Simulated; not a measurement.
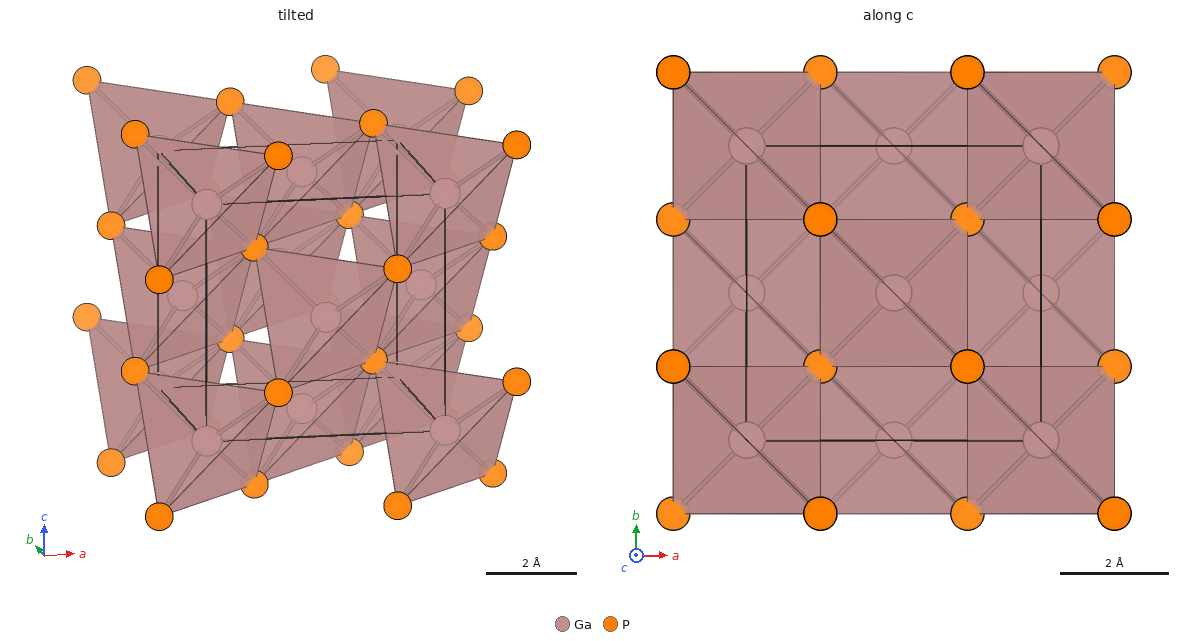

The crystal in a polyhedral representation, seen slightly off an axis and along the c axis. The conventional unit cell is drawn as a box. Some neighbours outside the box are added.

GaP, zinc blende (sphalerite type), space group F-43m (No. 216), a = 5.451 Å, b = 5.451 Å, c = 5.451 Å, α = 90.00°, β = 90.00°, γ = 90.00°. The cell started as a structure type filled with these elements by a generator (whether the compound takes this form wasn't checked). Earlier steps of the study may have refined or changed the cell and positions. It was run through an electronic-structure code as a DFT input.

This one geometry was computed with an electronic-structure code (DFT, plane waves, PAW) at three levels of theory: r2SCAN, PBE and HSE06. It was relaxed beforehand with r2SCAN.

> Which level gives the highest pressure at this volume, and what does that say about its equilibrium volume?

Highest: PBE (2.5 GPa), which points to the largest equilibrium volume. Lowest, with the smallest volume: r2SCAN (0.0 GPa). Levels within 0.5 GPa of each other can't be told apart.

> How does the band gap change with the level of theory?

PBE: a gap of 1.59 eV, indirect; r2SCAN: a gap of 1.84 eV, indirect; HSE06: a gap of 2.26 eV, indirect.

> Collect the results in a table.

| level | cutoff (eV) | k-mesh of the run's cell | gap (eV) | pressure (GPa) |
| --- | --- | --- | --- | --- |
| r2SCAN | 500 | 8×8×8 | 1.84 | 0.0 |
| PBE | 420 | 8×8×8 | 1.59 | 2.5 |
| HSE06 | 420 | 6×6×6 | 2.26 | 0.7 |

Gaps are taken on the k-mesh, the band path or extra points of each run.

Wall time of the runs with 2 atoms in the input: PBE single point, 1.1 s; r2SCAN single point, 2.3 s; HSE06 single point, 34 s. They ran on 4 threads of Intel Xeon at 2.7 GHz. Launch command: `dft run input.yaml --threads 4 --pin off --max-ram 4608MiB --backend cpu --events-out ev --progress --plain --runs-dir out`. Each time covers all that its run computed. The hosts were shared with other jobs. The program was a development build.
